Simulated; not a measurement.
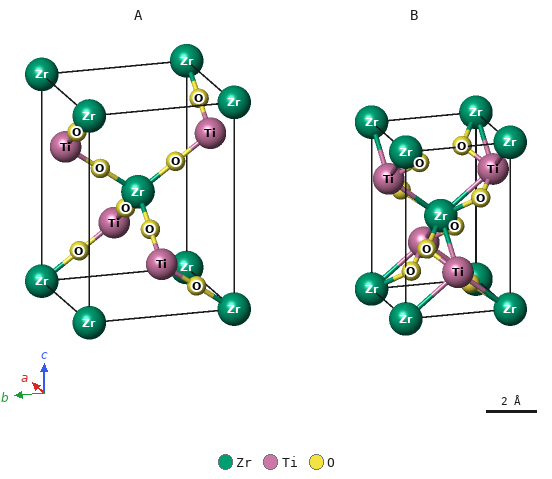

Two geometries of a crystal of ZrTiO₄ (built on the InPS4-82 type type), drawn at one scale. One is the start of a relaxation, the other its converged end. A ball-and-stick model of the conventional cell (2 times the calculation's cell), seen from a free direction. Lengths and directions refer to the drawn axes.

Computed with an electronic-structure code, DFT, PBEsol, plane waves, PAW. Set-up: plane-wave cutoff 420 eV; k-point mesh 6 × 6 × 6; occupations fermi dirac; smearing width 0.03 eV; no spin polarisation; cell and atoms relaxed; force threshold 0.01 eV/Å; at most 120 steps.

### Which of the two is the end point?

Structure A is the relaxed one. After 27 accepted moves (35 points after the start) the energy has fallen by 1223 meV per atom. Largest force component: 7.2 eV/Å at the start, 0.00029 eV/Å at the end. The pressure goes from 77.92 to 0.00 GPa. The line search rejected the trial steps at points 24, 26 of the run, counted from 0. At 6 points the geometry stayed and the basis and grid were re-selected for the new cell (energy shift of 104 meV per atom at most each time). The largest moves relative to the cell, 1.45 Å, are those of O atoms. Zr and Ti stay in place. The drawn cell changes as follows: a = b 4.419 → 6.133 Å (+38.8 %), c 7.005 → 8.682 Å (+23.9 %); the volume changes by +138.7 %. Some distances before and after: Ti–Zr 2.819 → 3.757 Å, O–Ti 1.577 → 1.806 Å, O–Zr 1.928 → 1.951 Å. Bond angles that change, for instance: Zr–O–Ti 106.7° → 179.8°, O–Zr–O 123.2° → 109.4°, O–Ti–O 116.2° → 109.4°. The space group (tolerance 0.01 Å) goes from I-4 (No. 82) to F-43m (No. 216). The run took 3 min on 2 threads of Arm Neoverse V2 (shared host), peak memory 0.5 GiB.
